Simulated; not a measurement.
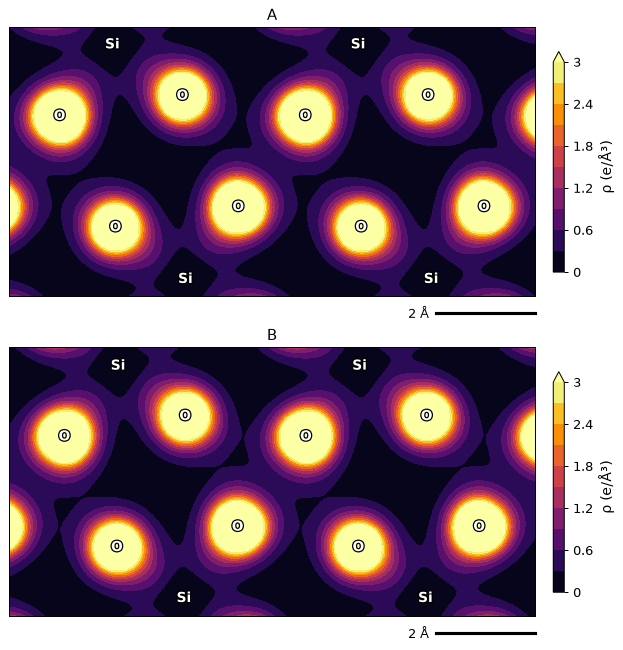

SiO2. The valence electron density of two cells that differ in size and shape, on the (111) plane of each (indices in the axes of the calculation cell), at one length scale and on one colour scale: A has 7.9 Å³ an atom and B 7.5.

Space group P4₂/mnm; started from the rutile prototype, which need not be the ambient phase.

Method: DFT, r2SCAN, plane waves, PAW.

Core electrons are frozen (PAW), and the valence fields are smoothed inside the atomic spheres.

The larger cell:

```
CELL_PARAMETERS angstrom
4.18519 0.00000 0.00000
0.00000 4.18519 0.00000
0.00000 0.00000 2.72222
ATOMIC_POSITIONS crystal
Si 0.00000 0.00000 0.00000
Si 0.50000 0.50000 0.50000
O 0.30601 0.30601 0.00000
O 0.19399 0.80601 0.50000
O 0.80601 0.19399 0.50000
O 0.69399 0.69399 0.00000
```

The smaller cell: a = 4.185 Å, b = 4.185 Å, c = 2.562 Å, α = 90.00°, β = 90.00°, γ = 90.00°.

What changes from the larger cell to the smaller?

Answer. From the larger cell to the smaller, the shortest Si–O contact goes from 1.78 to 1.72 Å, and the density at its midpoint from 0.93 to 1 e/Å³; the pressure goes from −7 to 17 GPa; the Kohn–Sham gap goes from 6.1 eV to 7.4 eV.

Of two timed runs behind this (r2SCAN single point; inputs of 6 atoms), the shorter needed 3.4 s of wall time and the longer 3.6 s, on 2 threads of AMD EPYC 7R13 (Zen 3). Launch command: `dft run input.yaml --threads 2 --pin off --max-ram 29491MiB --backend cpu --events-out ev --progress --plain --runs-dir out`. The hosts were shared, so the times are rough. The program was a development build.
